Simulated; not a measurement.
## Electronic structure of SnGe in real space

```
Sn Ge
1.0
     3.00428    3.00428    0.00000
    -3.12690    3.12690    0.00000
     0.00000    0.00000    6.13118
Sn Ge
2 2
Direct
  0.50000 0.50000 0.49693
  0.00000 0.00000 0.99693
  0.50000 0.00000 0.25307
  0.00000 0.50000 0.75307
```

Space group Imm2; started from the zincblende prototype, which need not be the ambient phase; changed on purpose from its base cell (shear xy strain -4.0%).

Theory: DFT, r2SCAN, plane waves, PAW.

In a PAW calculation such maps are meaningful between the atoms, not at the nuclei.

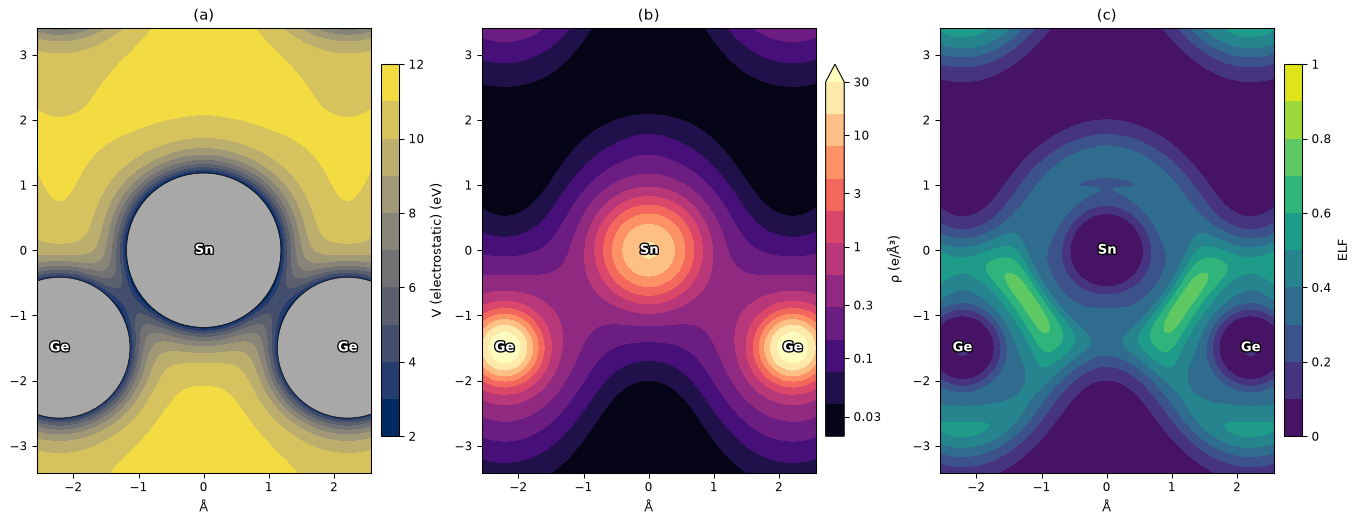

Figure 1. (a) electrostatic potential (local pseudopotential plus Hartree) felt by an electron; (b) valence electron density; (c) ELF on the (100) plane of the conventional cell. Grey discs cover the atomic cores in the potential map.

**Interpret the plot.**

The section cuts through Sn and Ge sites.
Sn–Ge (2.67 Å): ρ at the midpoint is about 0.41 e/Å³; the ELF peaks at about 0.75 between the atoms.
Between the atoms the lowest density in this plane is 0.01 e/Å³.
Outside the cores the potential energy rises away from the atoms and is highest about 2.6 Å from the nearest atoms; its zero is arbitrary.

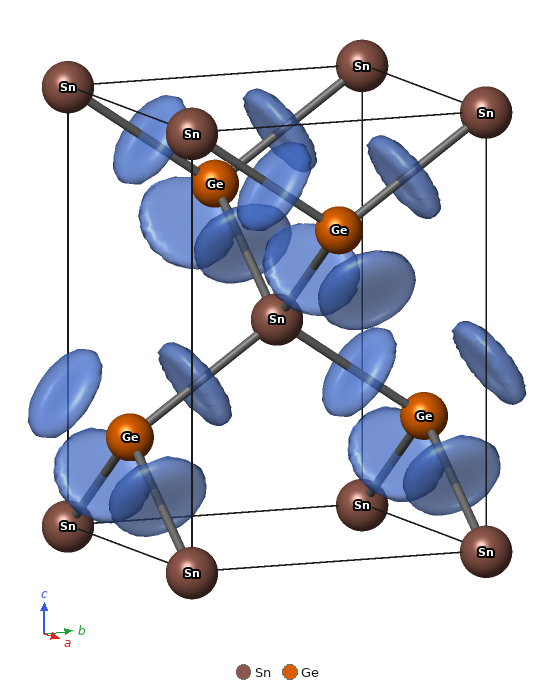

Figure 2. Isosurface of the electron localisation function at 0.65 (blue), seen slightly off an axis. Only the valence region is drawn (cores and ρ < 0.01 e/Å³ removed). Sticks mark near contacts.

**Identify the bonds, lone pairs and shells in this picture.**

The ELF exceeds this value in eight regions between bonded Ge–Sn atoms (shared pairs), counted in one cell of 4 atoms. Any copies at cell faces, edges or corners count once. Along the contacts the grid gives the following. Sn–Ge (2.64 Å): the ELF peaks at about 0.75 between the atoms.

Run time: the r2SCAN single point behind this (2 atoms in its input) took 16 s of wall time on 2 threads (processor not recorded). The command was `dft run input.yaml --threads 2 --pin off --max-ram 2211MiB --backend cpu --events-out ev --progress --plain --runs-dir out`. The program was a development build.
